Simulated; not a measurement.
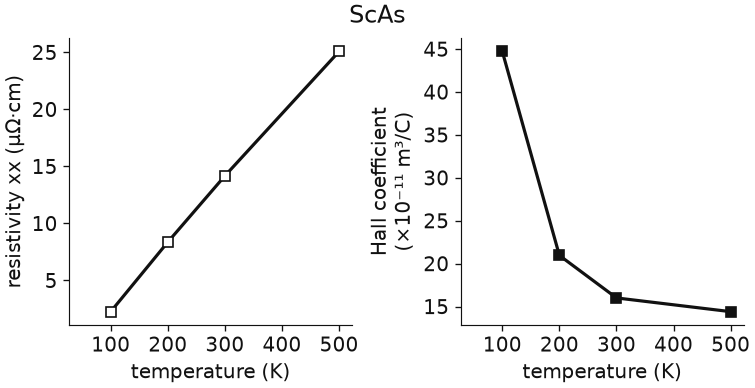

The plot gives the computed resistivity xx and Hall coefficient against temperature for ScAs, space group Fm-3m (No. 225) (cell built by us, not taken from a database).

Cell as given: a = 3.825 Å, b = 3.825 Å, c = 3.825 Å, α = 60.00°, β = 60.00°, γ = 60.00°; 2 atoms.

Method: plane-wave density functional theory, PAW datasets, Methfessel-Paxton smearing 0.2 eV: resistivity and Hall coefficient from the Boltzmann equation with scattering by harmonic phonons alone, displaced supercell. Level: PBEsol, no spin polarisation.

- PAW set: soft_2
- wave cutoff: 420 eV
- k mesh: 12×12×12
- supercell: (2, 2, 2)
- fine mesh: 24×24×24

The resistivity zz equals the resistivity xx.

The point at temperature 50 K is left out of the plot. What does the calculation give there?

```
temperature (K)  resistivity xx (μΩ·cm)  Hall coefficient (×10⁻¹¹ m³/C)
             50                     0.3                           46.36
```

Note: not converged in the fine mesh; small supercell, couplings not converged in it.

The PBEsol phonon run behind this needed 63 s of wall time on 8 threads of Arm Neoverse V1, with a peak memory of 2.5 GiB. Command: `dft run input.yaml --threads 8 --pin off --max-ram 15360MiB --backend cpu --events-out ev --progress --plain --runs-dir out`. The host was shared, and the program was a development build.
